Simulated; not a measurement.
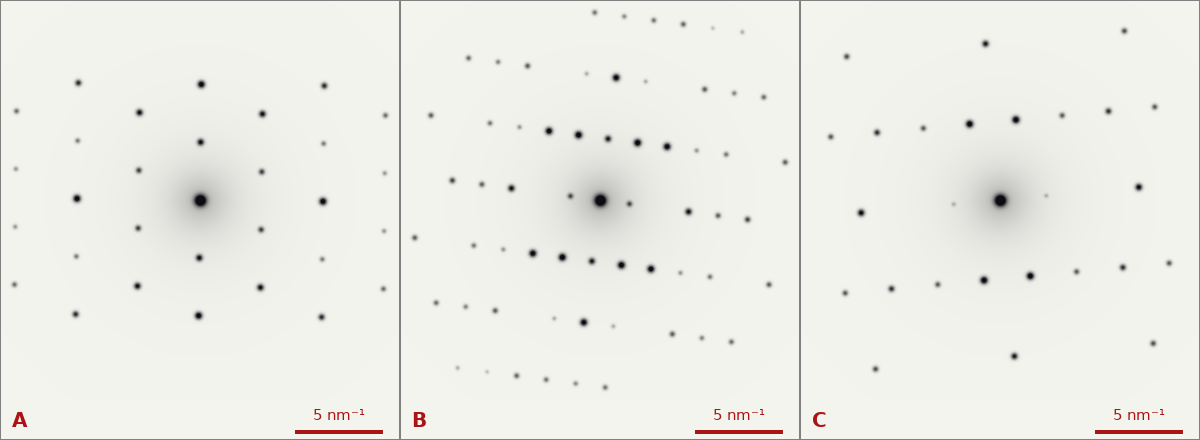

Kinematic electron diffraction patterns (200 kV, B = 0.5 Å², same scale, each along a low-index zone) of three structures of composition Ti2Co, each relaxed at zero pressure with DFT PBE, scalar-relativistic, plane waves, PAW. The runs are not spin-polarised.

The structures (standard cells):
1. P4/nmm (No. 129), a = 3.985 Å, c = 5.840 Å, 6 atoms; generated start, possibly hypothetical
2. P4_2/mnm (No. 136), a = 6.014 Å, c = 2.828 Å, 6 atoms; generated start, possibly hypothetical
3. P6/mmm (No. 191), a = 4.321 Å, c = 2.583 Å (hexagonal axes), 3 atoms; generated start, possibly hypothetical

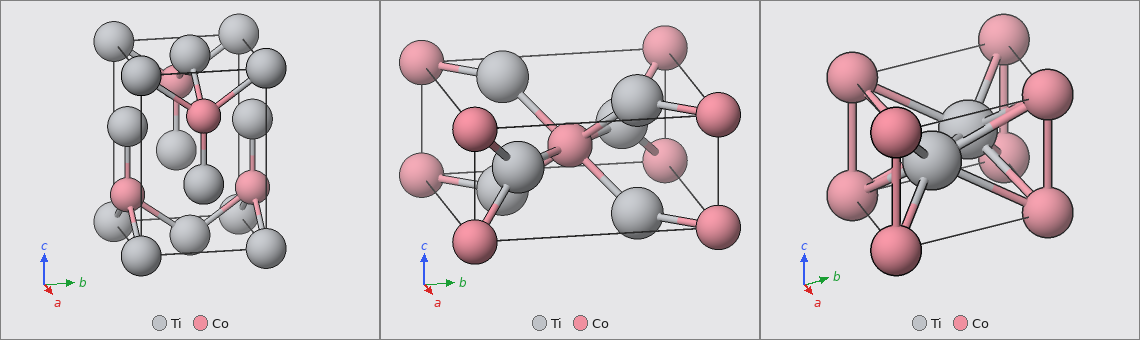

Drawings of the structures 1 to 3, from left to right (each may span several cells).

### Which pattern belongs to which structure, and along which zone?

A is structure 2 along [100] or an equivalent direction: centred rectangular net of 0 2 0 at d = 3.01 Å and 0 1 1 at d = 2.56 Å, 64.8° apart (some points of this net are extinct or too weak to see). B is structure 1 along [110] or an equivalent direction: rectangular net of 0 0 1 at d = 5.84 Å and 1 -1 0 at d = 2.82 Å, 90.0° apart (some points of this net are extinct or too weak to see). C is structure 3 along [101] or an equivalent direction: centred rectangular net of 0 1 0 (weak) at d = 3.74 Å and 1 0 -1 at d = 2.13 Å, 73.5° apart (some points of this net are extinct or too weak to see).

### Which structure lies lowest at this level of theory, and by how much?

Structure 1 (P4/nmm, 15.46 Å³ an atom) is the lowest of these; structure 3 (P6/mmm, 13.92 Å³ an atom) lies about 270 meV an atom higher; structure 2 (P4_2/mnm, 17.05 Å³ an atom) lies about 340 meV an atom higher. These are static energies at 0 K; other structures, not shown, may lie lower still.

Run times: 3 timed runs behind this (PBE cell relaxation; inputs of 3 to 6 atoms) took 47 s to 3.4 min of wall time each, on one thread of Arm Neoverse V1 or Arm Neoverse V2. Launch command: `dft run input.yaml --threads 1 --pin off --max-ram 2560MiB --backend cpu --events-out ev --progress --plain --runs-dir out`. The hosts were shared, and the program was a development build.
